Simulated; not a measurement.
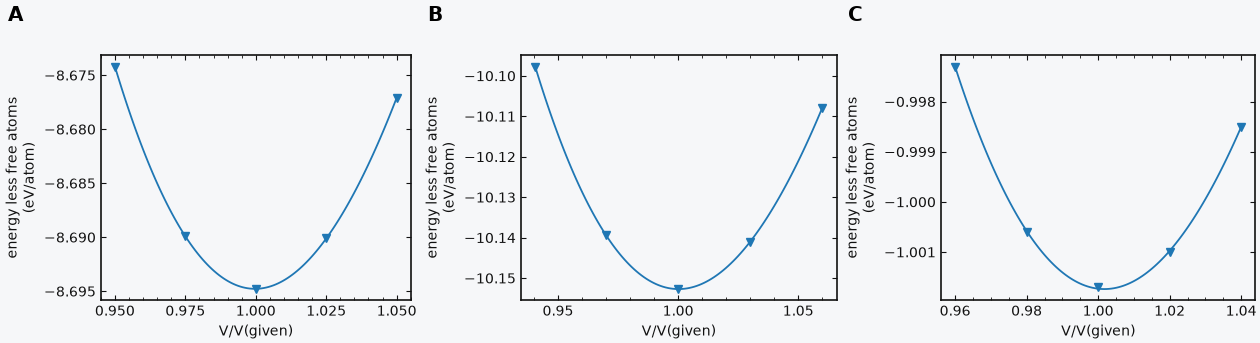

Each panel shows the energy less free atoms against V/V(given) for one of these solids: Br, Im-3m (No. 229), 26.7 Å³/atom; Mo, Fd-3m (No. 227), 23.0 Å³/atom; Re, Pm-3m (No. 221), 17.2 Å³/atom.

How it was computed, with an electronic-structure code: periodic Kohn-Sham DFT of a crystal at fixed atoms, scaled to the stated factor times the given cell; pressure positive in compression, energy less spherical unpolarised free atoms. Level: PBE.

Question: Which panel belongs to which solid?

Answer: A is Mo (energy less free atoms from −8.6948 eV/atom to −8.6742 eV/atom, V0 23 Å³/atom, B0 106 GPa); B is Re (energy less free atoms from −10.1527 eV/atom to −10.0977 eV/atom, V0 17.18 Å³/atom, B0 259 GPa); C is Br (energy less free atoms from −1.0017 eV/atom to −0.9973 eV/atom, V0 26.76 Å³/atom, B0 28.4 GPa).

For Re, limits of the calculation: no spin-orbit coupling on heavy atoms.

Run times: 15 timed runs behind this needed 9.3 to 46 s of wall time each (median 12 s), on one thread of Arm Neoverse V2. The hosts were shared, so the times are rough. The program was a development build.
